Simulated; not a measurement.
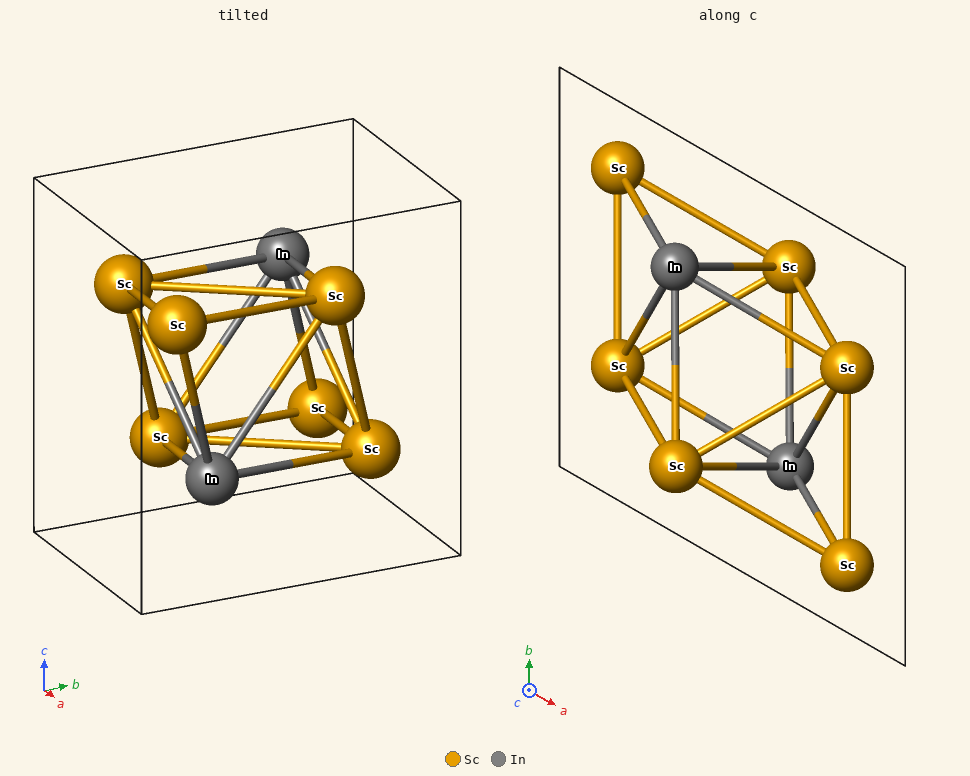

Drawn in the ball-and-stick manner and seen slightly off an axis and along the c axis. Thin lines show the conventional unit cell, with boundary atoms drawn in all their periodic places. Cell: a = 6.42 Å, b = 6.42 Å, c = 5.22 Å, α = 90.00°, β = 90.00°, γ = 120.00°.

The starting point was a structure type filled with these elements by a generator (whether the compound takes this form wasn't checked). Earlier steps of the study, as a rule a relaxation of our own, may have changed the cell and positions, so they can lie some per cent off the listed ones. It was run through an electronic-structure code as a DFT input.

> Notes on the structure:

The material is Sc3In. It is primitive hexagonal, space group P6_3/mmc (No. 194). One cell contains 6 Sc, 2 In, 8 atoms in all. The Sc atoms are each bonded to eight Sc and four In in an anticuboctahedral arrangement (about 3.2 Å to Sc, 3.2 Å to In). Each In atom has twelve Sc in an anticuboctahedral arrangement at about 3.2 Å around it. The bonds build a three-dimensional framework.

Computational set-up: unnamed code, DFT PBE, scalar-relativistic, plane waves, PAW, plane waves up to 420 eV, k-points on a 6×6×8 grid, Gaussian smearing of 0.1 eV, collinear spins.

> Which atoms carry magnetic moments in this run, and how do they order?

The state reached is ferromagnetic. Sizes: Sc 0.3 μB; net moment 2.9 μB in the run's cell of 8 atoms.

> Predict the gap.

No gap: in this calculation bands cross the Fermi level.

> Predict the Bader charges.

Sc +0.74 e; In -2.20 e.

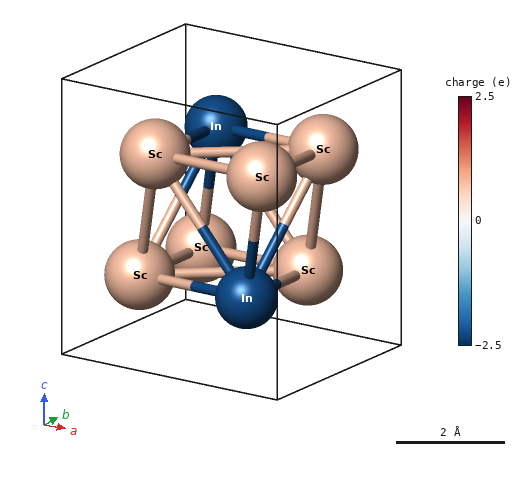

The atoms coloured by those charges. The run's cell of 8 atoms is drawn.

> Does the calculation find this structure at rest?

Yes. All forces vanish to within 0.01 eV/Å. The pressure is 0.0 GPa, close to zero.

Cost: the run behind this (8 atoms in its input, 2 SCF iterations) took 3.6 min of wall time on one thread of AMD EPYC 7R13 (Zen 3), with a peak memory of 1.5 GiB. Command: `dft run input.yaml --threads 1 --pin off --max-ram 2560MiB --backend cpu --events-out ev --progress --plain --runs-dir out`. The host was shared, so the time is rough. The program was a development build.
